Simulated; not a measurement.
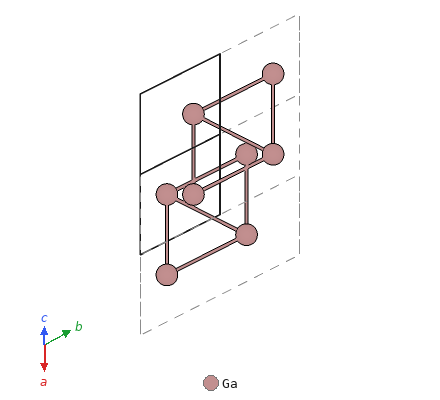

Ga (P6_3/mmc, No. 194): the input geometry of an electronic-structure calculation (not necessarily at equilibrium); the starting structure was generated, so it need not be a known form of this composition.

Space group P6_3/mmc (No. 194). a = 2.887 Å, b = 2.887 Å, c = 5.209 Å, α = 90.00°, β = 90.00°, γ = 120.00°
```
atom  site  symmetry       x       y       z
  Ga    2d      -6m2  0.3333  0.6667  0.7500
```

> What will a HAADF-like image along [101] show? The image is simulated as a sum over atoms of Z^1.7, blurred by a 0.50 Å probe (no channelling). Shot noise and the speckle of an amorphous layer were added.

The columns repeat on a centred rectangular net of 2.53 × 5.00 Å (plane group c2mm). All columns are alike (Ga). The shortest distance between visible columns is 0.83 Å in projection. Along the beam the structure repeats every 5.96 Å (by the cell; the image doesn't show it).

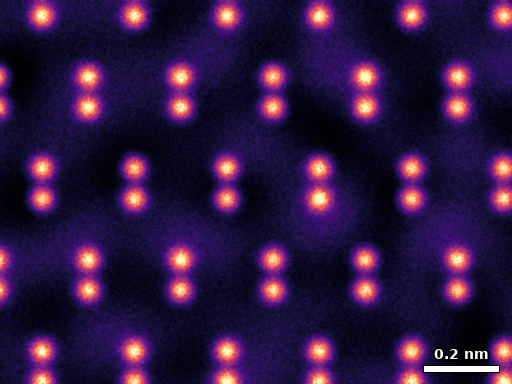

The simulated image.

Time and hardware: the HSE06 single point behind this (2 atoms in its input) took 2.4 min on 4 threads (processor not recorded). The program was a development build.
